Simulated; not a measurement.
The calculation's input:

```
crystal:
  lattice:
    - [-2.1470129683, 2.1470129683, 4.981493059]
    - [2.1470129683, -2.1470129683, 4.981493059]
    - [2.1470129683, 2.1470129683, -4.981493059]
  atoms:
    - { symbol: La, position: [0.0, 0.0, 0.0] }
    - { symbol: Pt, position: [0.75, 0.25, 0.5] }
    - { symbol: Pt, position: [0.25, 0.75, 0.5] }
    - { symbol: Si, position: [0.3756338266, 0.3756338266, 0.0] }
    - { symbol: Si, position: [0.6243661734, 0.6243661734, 0.0] }
basis:
  ecutwfc: 500
  ecutrho_ratio: 4
kpoints:
  mp_grid: { grid: [10, 10, 10] }
  band_path:
    path:
      - [[0.0, 0.0, 0.0], [0.0, 0.0, 0.5], [0.25, 0.25, 0.25], [0.0, 0.5, 0.0], [0.0, 0.0, 0.0], [0.5, 0.5, -0.5], [0.29643979, 0.70356021, -0.29643979]]
      - [[-0.29643979, 0.29643979, 0.29643979], [0.0, 0.0, 0.0]]
      - [[0.0, 0.0, 0.5], [-0.09287959, 0.09287959, 0.5]]
      - [[0.5, 0.5, -0.09287959], [0.5, 0.5, -0.5]]
    npoints: 14
hamiltonian:
  xc: r2scan
scf:
  occupations: { method: gaussian, width: 0.05 }
  n_extra_bands: 20
output:
  forces: true
  stress: true
  eigenvalues: true
  populations: true
  hubbard: { sites: [{ species: La, l: f }] }
  dos: { projected: true, de: 0.02, nscf_kmesh: { grid: [15, 15, 15] } }
  bader: true
  write_density: true
  write_potential: true
  elf: true
  volumetric_format: npy
```

Run with:

```sh
dft run input.yaml --threads 4 --pin off --max-ram 8192MiB --backend cpu --events-out ev --progress --plain --runs-dir out
```

Below, planes, directions and counts refer to the conventional cell (a = 4.29 Å, b = 4.29 Å, c = 9.96 Å, α = 90.00°, β = 90.00°, γ = 90.00°).

Space group I4/mmm; started from the ThCr2Si2 prototype; computed without spin polarisation.

Theory: DFT r2SCAN, scalar-relativistic, plane waves, PAW.

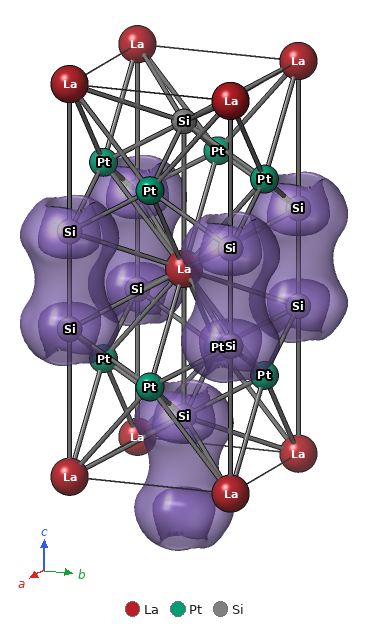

LaSi$_{2}$Pt$_{2}$. Isosurface of the electron localisation function at 0.6 (purple), seen slightly off an axis. Core shells and regions of very low density are left out. Sticks mark near contacts.

In a PAW calculation such maps are meaningful between the atoms, not at the nuclei.

Q: What do the ELF domains correspond to?

A: At this value the surface marks out two regions between bonded Si–Si atoms, counted in one cell of 10 atoms. Any copies at cell faces, edges or corners count once.

Values along the shortest contacts:
Si–Si (2.48 Å): the ELF peaks at about 0.85 between the atoms. Si–Pt (2.49 Å): the ELF peaks at about 0.70 in the valence shell of Si, 0.9 Å from its nucleus, and drops to about 0.35 between the two atoms.

Q: How much charge does the calculation move between the atoms?

A: Electrons move from La towards Pt. Bader charges: La +1.62, Pt −1.23 and Si +0.42 e.

Q: Metal or insulator at this level of theory?

A: It has no gap at the Fermi level at this level of theory.

Timing: the r2SCAN single point behind this (5 atoms in its input) took 40 s of wall time on 4 threads of Intel Xeon Platinum 8488C (Sapphire Rapids), with a peak memory of 1.4 GiB. The host was shared, so the time is rough. The program was a development build.
